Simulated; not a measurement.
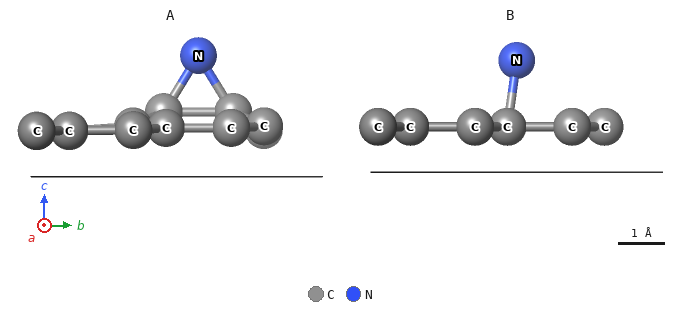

Two geometries of a slab of composition C₁₈N, drawn at one scale. One is the start of a relaxation, the other its converged end. The picture is a ball-and-stick view of the cell of the calculation, outlined in the plane, without the vacuum (origin shifted), seen along the a axis.

These are results of DFT PBE, scalar-relativistic, plane waves, PAW, not measurements. Set-up: plane-wave cutoff 420 eV; k-point mesh 2 × 2 × 1; occupations gaussian; smearing width 0.05 eV; collinear spin; atoms relaxed in a fixed cell; force threshold 0.03 eV/Å; at most 60 steps.

Which geometry has the lower energy?

Answer. Structure A is the relaxed one. It is N on graphene monolayer, set down by a guess. The run was meant to prepare an end point of a later path (adatom hop) calculation, from a guessed geometry; whether the relaxed structure still is that end point isn't judged here. The atom that moves furthest relative to the structure's centre is the N atom (0.57 Å at 79° to the normal (+c side)). By element the largest moves are N 0.57 Å, C 0.33 Å. The cell stays as it was. Near-neighbour distances that change, for instance: C–N 1.960 → 2.466 Å, C–N 1.926 → 1.458 Å, C–C 1.424 → 1.527 Å, C–N 1.504 → 1.458 Å. New near contacts form, among them: C–N (1.93 → 1.46 Å). Bond angles that change, for instance: C–C–N 84.0° → 115.2°, C–C–N 82.2° → 58.4°, C–C–N 103.9° → 115.2°. The energy falls by 1.447 eV per cell of the calculation in 8 accepted moves (9 points after the start). Largest force component: 2 eV/Å at the start, 0.024 eV/Å at the end. 1 step only repeated the SCF at the same geometry. Cost: 65 s on 2 threads of AMD EPYC 7B13 (Zen 3) (shared host), peak memory 0.98 GiB.

Limits of the set-up: the k-point mesh may be coarse for a cell with partly filled bands; the periodic images lie only 7.4 Å apart, so the values are limited by the cell's size.
